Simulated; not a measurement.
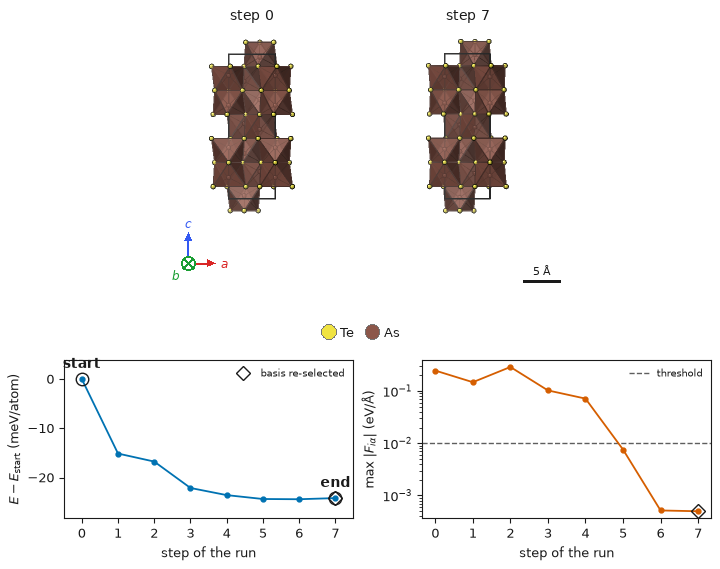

First and last geometry of a relaxation of a crystal of Te3As2 (built on the Ca3N2-167 type type), with the history of the run. The picture is a polyhedral view of the conventional cell (3 times the calculation's cell), seen along the b axis. Lengths and directions refer to the drawn axes.

Theory: DFT, PBEsol, plane waves, PAW.

Input
```yaml
crystal:
  lattice:
    - [3.67143752, 2.11970544, 6.56443212]
    - [-3.67143752, 2.11970544, 6.56443212]
    - [0.0, -4.23941088, 6.56443212]
  atoms:
    - { symbol: Te, position: [0.25, 0.95067741, 0.54932259] }
    - { symbol: Te, position: [0.54932259, 0.25, 0.95067741] }
    - { symbol: Te, position: [0.95067741, 0.54932259, 0.25] }
    - { symbol: Te, position: [0.45067741, 0.75, 0.04932259] }
    - { symbol: Te, position: [0.75, 0.04932259, 0.45067741] }
    - { symbol: Te, position: [0.04932259, 0.45067741, 0.75] }
    - { symbol: As, position: [0.35365565, 0.35365565, 0.35365565] }
    - { symbol: As, position: [0.14634435, 0.14634435, 0.14634435] }
    - { symbol: As, position: [0.64634435, 0.64634435, 0.64634435] }
    - { symbol: As, position: [0.85365565, 0.85365565, 0.85365565] }
kpoints:
  mp_grid: { grid: [4, 4, 4] }
hamiltonian:
  xc: pbesol
scf:
  occupations: { method: fermi_dirac, width: 0.03 }
relax:
  f_tol: 0.01
  cell: {}
  max_steps: 120
```

Run as
```bash
dft run input.yaml --threads 4 --pin off --max-ram 4608MiB --backend cpu --events-out ev --progress --plain --runs-dir out
```

Question: Did the run converge, and what did it change?

Answer: It converged. The largest moves relative to the cell, 0.25 Å, are those of As7, As8, As9 and As10. As10 goes along −c. By element the largest moves are As 0.25 Å, Te 0.08 Å. The drawn cell changes as follows: a = b 7.343 → 7.141 Å (−2.8 %), c 19.693 → 19.802 Å (+0.6 %); the volume changes by −4.9 %. Some distances before and after: Te1–As7 3.000 → 2.854 Å, Te1–As10 2.864 → 2.888 Å. Among the angles between lasting bonds that change: Te1–As10–Te4 162.3° → 171.8°, As9–Te6–As10 85.8° → 78.1°, Te1–As10–Te2 102.6° → 95.4°. The space group stays R-3c (No. 167). The energy falls by 24.2 meV per atom in 6 accepted moves (7 points after the start). The largest force component goes from 0.25 to 0.0005 eV/Å. Pressure: −2.49 GPa at the start and 0.00 GPa at the end. At 1 point the geometry stayed and the basis and grid were re-selected for the new cell (energy shift of 0.2 meV per atom at most each time).

```
step  E − E(0), meV/atom  largest force component, eV/Å  pressure, GPa  volume, Å³/atom                      note
   0                0.00                         0.2472          -2.49           30.652                          
   1              -15.13                         0.1481           1.81           28.240                          
   2              -16.77                         0.2898          -0.47           29.035                          
   3              -22.12                         0.1030           0.00           29.017                          
   4              -23.57                         0.0718           0.04           29.023                          
   5              -24.36                         0.0076           0.10           29.098                          
   6              -24.41                         0.0005           0.00           29.145                          
   7              -24.18                         0.0005           0.00           29.145  same geometry, new basis
```

Limits of the set-up: without a dispersion correction the spacing of layers or molecules that only dispersion holds together is unreliable.

Run time: the PBEsol relaxation behind this (10 atoms in its input) took 49 s of wall time on 4 threads of Arm Neoverse V1, with a peak memory of 1.1 GiB. The host was shared, so the time is rough. The program was a development build.
